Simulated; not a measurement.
System: BiBr₃, space group Pm-3m (No. 221) (cell built by us, not taken from a database).

Structure:
```xyz
4
Lattice="5.7354 0.0000 0.0000 0.0000 5.7354 0.0000 0.0000 0.0000 5.7354" Properties=species:S:1:pos:R:3 pbc="T T T"
Bi    0.0000    0.0000    0.0000
Br    2.8677    0.0000    0.0000
Br    0.0000    0.0000    2.8677
Br    0.0000    2.8677    0.0000
```

One of the inputs:
```
crystal:
  lattice:
    - [5.7733980258, 0.0, 0.0]
    - [0.0, 5.7733980258, 0.0]
    - [0.0, 0.0, 5.7733980258]
  atoms:
    - { symbol: Bi, position: [0.0, 0.0, 0.0] }
    - { symbol: Br, position: [0.5, 0.0, 0.0] }
    - { symbol: Br, position: [0.0, 0.0, 0.5] }
    - { symbol: Br, position: [0.0, 0.5, 0.0] }
basis:
  ecutwfc: 420
  ecutrho_ratio: 4
kpoints:
  mp_grid: { grid: [6, 6, 6] }
hamiltonian:
  xc: pbe
scf:
  occupations: { method: gaussian, width: 0.05 }
output:
  forces: true
  stress: true
  eigenvalues: true
```

Command:
```bash
dft run input.yaml --threads 2 --pin off --max-ram 2662MiB --backend cpu --events-out ev --progress --plain --runs-dir out
```

Method: plane-wave density functional theory, PAW datasets, Gaussian smearing 0.05 eV: equation of state, the given cell scaled in volume with shape and atoms relaxed at each volume (as far as symmetry leaves them free); third-order Birch-Murnaghan fit. Level: PBE, no spin polarisation.

- PAW set: soft_2
- wave cutoff: 420 eV
- k mesh: 6×6×6

V(given) is 47.17 Å³/atom.

What does the calculation give for the energy above the given cell and pressure against V/V(given)? The V/V(given) takes the values 0.945, 0.960, 0.980, 1.000, 1.020, 1.040, 1.070, 1.100.

A third-order Birch–Murnaghan fit gives V0 = 47.17 Å³/atom, B0 = 25.9 GPa and B′ = 4.8. The energy above the given cell is 12.92 meV/atom at V/V(given) 0.945 and 31.73 meV/atom at 1.100; the lowest computed point is at V/V(given) 1.000 (0.00 meV/atom), and no other minimum shows. The pressure falls from 1.680 GPa at V/V(given) 0.945 to −1.968 GPa at 1.100, and changes sign near 1.000.

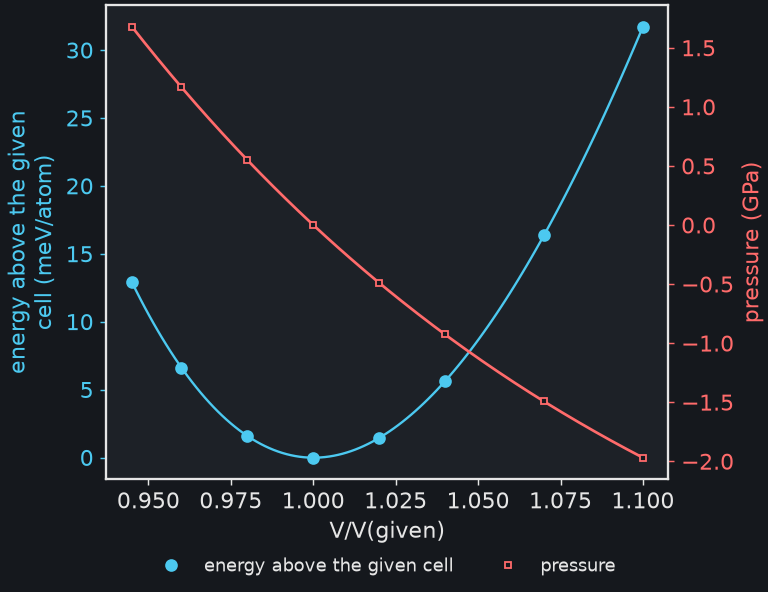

Note: the potential is rough where the density is thin (voids or gaps).

Time and hardware: 8 of the runs behind this (PBE single point; inputs of 4 atoms) took 2.4 to 22 s of wall time each (median 2.5 s), on 2 threads of Arm Neoverse V2. The hosts were shared with other jobs. The program was a development build.
